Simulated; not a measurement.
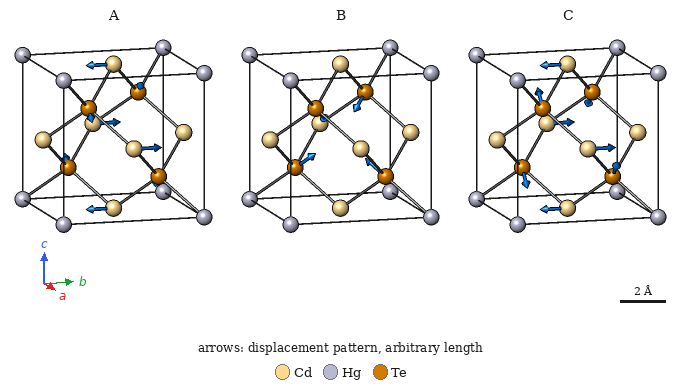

Three optical modes of crystalline Cd3HgTe4 (a generated structure) at the zone centre, in no order (one member of each degenerate set). Displacements are drawn as blue arrows; their common scale and sign are arbitrary. A ball-and-stick model of the cell of the calculation, seen slightly off an axis.

Computed with an electronic-structure code, DFT PBE, scalar-relativistic, plane waves, PAW. (plane-wave cutoff 420 eV; k-point mesh 6 × 6 × 6; occupations gaussian; smearing width 0.01 eV; no spin polarisation)

Frequencies are those without the non-analytic (LO–TO) term.

Q: Rank the modes by frequency, softest first.

A: A (35 cm⁻¹), B (117 cm⁻¹), C (135 cm⁻¹). A, T₁: The Hg atoms stay at rest; atoms of one kind move against one another, with no net shift of any sublattice; it mainly bends the Cd–Te, Hg–Te bonds; the kinetic energy is shared as Cd 63 %, Te 37 %. B, A₁: The Cd and Hg atoms stay at rest; atoms of one kind move against one another, with no net shift of their sublattice; it stretches the shortest Hg–Te bonds (2.88 Å). C, T₁: The Hg atoms stay at rest; atoms of one kind move against one another, with no net shift of any sublattice; of the bonds it mainly stretches Cd–Te, some lengthening while others shorten; the kinetic energy is shared as Te 63 %, Cd 37 %.

Time and hardware: the PBE phonon run behind this took 4.5 min of wall time on 4 threads of AMD EPYC 9R45 (Zen 5), with a peak memory of 5.7 GiB. Command: `dft run input.yaml --threads 4 --pin off --max-ram 8192MiB --backend cpu --events-out ev --progress --plain --runs-dir out`. The host was shared, and the program was a development build.
